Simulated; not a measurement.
Hf2S

Input

```
crystal:
  lattice:
    - [-3.0773266037, 3.0773266037, 2.8682544391]
    - [3.0773266037, -3.0773266037, 2.8682544391]
    - [3.0773266037, 3.0773266037, -2.8682544391]
  atoms:
    - { symbol: Hf, position: [0.1640360152, 0.6640360152, 0.8280720304] }
    - { symbol: Hf, position: [0.6640360152, 0.8359639848, 0.5] }
    - { symbol: Hf, position: [0.8359639848, 0.3359639848, 0.1719279696] }
    - { symbol: Hf, position: [0.3359639848, 0.1640360152, 0.5] }
    - { symbol: S, position: [0.75, 0.75, 0.0] }
    - { symbol: S, position: [0.25, 0.25, 0.0] }
basis:
  ecutwfc: 420
kpoints:
  mp_grid: { grid: [10, 10, 10] }
  band_path:
    path:
      - [[0.0, 0.0, 0.0], [0.0, 0.0, 0.5], [-0.5, 0.5, 0.5], [0.0, 0.0, 0.0], [0.46718417, 0.46718417, -0.46718417]]
      - [[-0.46718417, 0.53281583, 0.46718417], [-0.5, 0.5, 0.5]]
      - [[0.0, 0.0, 0.5], [0.25, 0.25, 0.25], [0.0, 0.5, 0.0], [0.0, 0.0, 0.0]]
    npoints: 14
hamiltonian:
  xc: pbe
scf:
  occupations: { method: gaussian, width: 0.1 }
  n_extra_bands: 15
output:
  forces: true
  stress: true
  eigenvalues: true
  populations: true
  dos: { projected: true, de: 0.02, nscf_kmesh: { grid: [12, 12, 12] } }
  bader: true
  write_density: true
  write_potential: true
  elf: true
  volumetric_format: npy
```

Command:

```sh
dft run input.yaml --threads 1 --pin off --max-ram 2560MiB --backend cpu --events-out ev --progress --plain --runs-dir out
```

Below, planes, directions and counts refer to the conventional cell (a = 6.15 Å, b = 6.15 Å, c = 5.74 Å, α = 90.00°, β = 90.00°, γ = 90.00°).

Space group I4/mcm; a structure generated by program, which may or may not match a known phase.

Level of theory: DFT PBE, scalar-relativistic, plane waves, PAW.

Core electrons are frozen (PAW), and the valence fields are smoothed inside the atomic spheres.

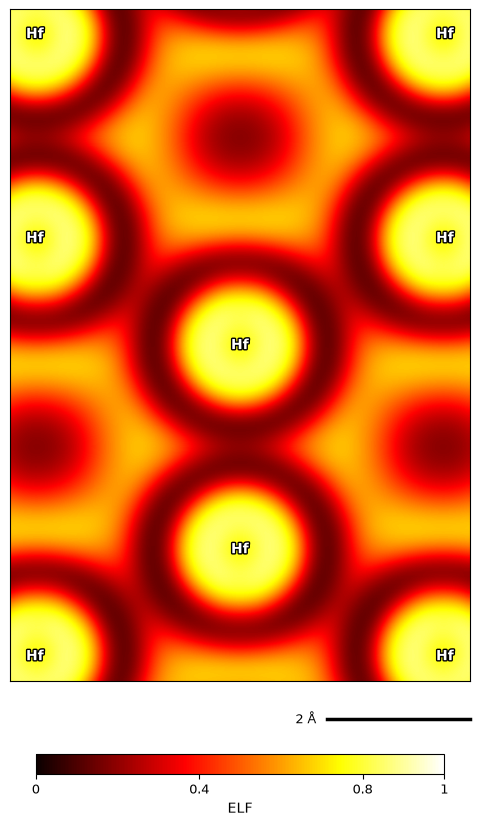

Figure 1. ELF on the (11̄0) plane of the conventional cell.

What do the fields say about this system?

Answer. The section cuts through Hf sites. Hf–Hf (2.86 Å): the ELF is about 0.20 at the midpoint; no localised pair shows between them. The features right at Hf lie inside the PAW spheres, where the map follows smoothed inner orbitals and isn't to be read closely.

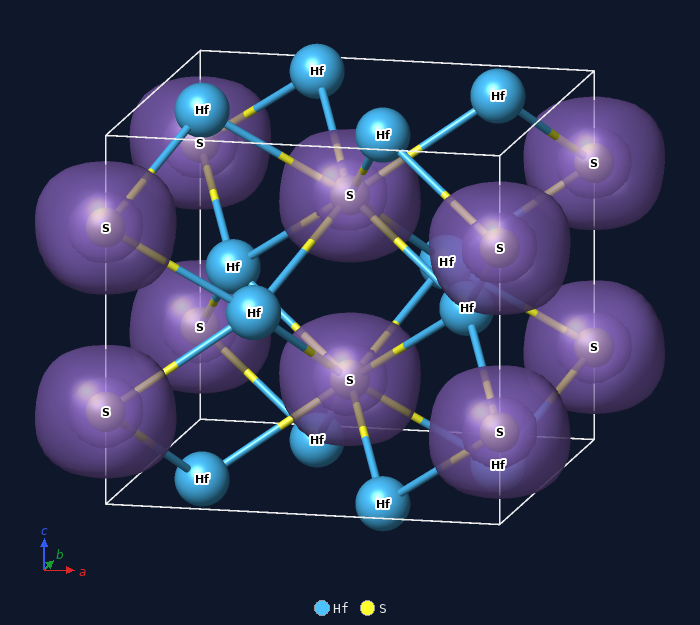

Figure 2. Isosurface of the ELF at 0.7 (purple), seen slightly off an axis. Only the valence region is drawn (cores and ρ < 0.01 e/Å³ removed). Sticks mark near contacts.

Describe the localisation domains.

Answer. The surface consists of four regions wrapped around S (the valence shell of each), counted in one cell of 12 atoms. Any copies at cell faces, edges or corners count once. Profiles from the grid: Hf–S (2.71 Å): the ELF peaks at about 0.85 in the valence shell of S, 0.8 Å from its nucleus, and is about 0.25 at the midpoint (no shared electron pair shows on this line).

Metal or insulator at this level of theory?

Answer. It has no gap at the Fermi level at this level of theory.

How much charge does the calculation move between the atoms?

Answer. Electrons move from Hf towards S. Bader charges: Hf +0.76 and S −1.53 e.

Run time: the PBE single point behind this (6 atoms in its input) took 1.9 min of wall time on one thread of Intel Xeon Platinum 8488C (Sapphire Rapids), with a peak memory of 1.1 GiB. The host was shared, so the time is rough. The program was a development build.
